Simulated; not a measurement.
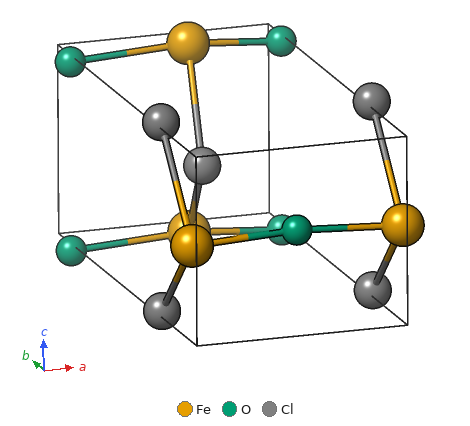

Ball-and-stick representation of a periodic structure, projected slightly off an axis. The parallelepiped is the simulation cell.

```xyz
6
Lattice="3.7056 -0.0233 0.0479 -0.0494 7.9932 0.0707 0.0422 0.0294 3.2761" Properties=species:S:1:pos:R:3 pbc="T T T"
Fe    0.0594    0.4020    1.6421
Fe    1.9843    7.1050    0.1295
O     3.6918    7.2359    3.2763
O     1.9319    0.4930    1.7350
Cl    0.0885    2.3560    0.0436
Cl    1.7480    5.4615    1.6945
```

Electronic-structure method: unnamed code, DFT, PAW plane waves, r2SCAN+U. Parameters: a 500 eV plane-wave basis, a 5×3×6 grid in reciprocal space, cold smearing of 0.044 eV, U_eff = 6.27 eV on Fe d, U_eff = 6.18 eV on O p, collinear spins.

### Which magnetic order comes out?

In the lowest state found: ferromagnetic (within this cell). Site moments: 2 Fe +3.7 to +3.9 μB. The net spin moment of the whole cell is 10.0 μB, including what lies between the atoms and on sites without an arrow.

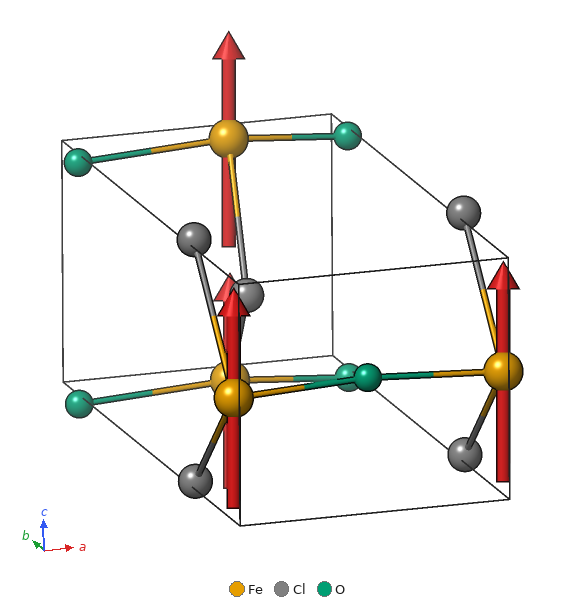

Arrows are the site magnetic moments above 0.25 μB (those induced on non-metal atoms are left out); longer means larger, and red and blue are up and down (without spin-orbit coupling the axis itself is arbitrary).

The picture shows a known structure type with the cell strained and the atoms shaken on purpose; the geometry isn't optimised. It went into a calculation with the program.

At this level of theory the cell isn't at rest (compressed, at 18 GPa), so its distances can differ from those at equilibrium, the more so the softer the solid, and its magnetic state may change on relaxation.

Run time: the run behind this (6 atoms in its input) took 2.2 min of wall time on one thread (processor not recorded). The program was a development build.
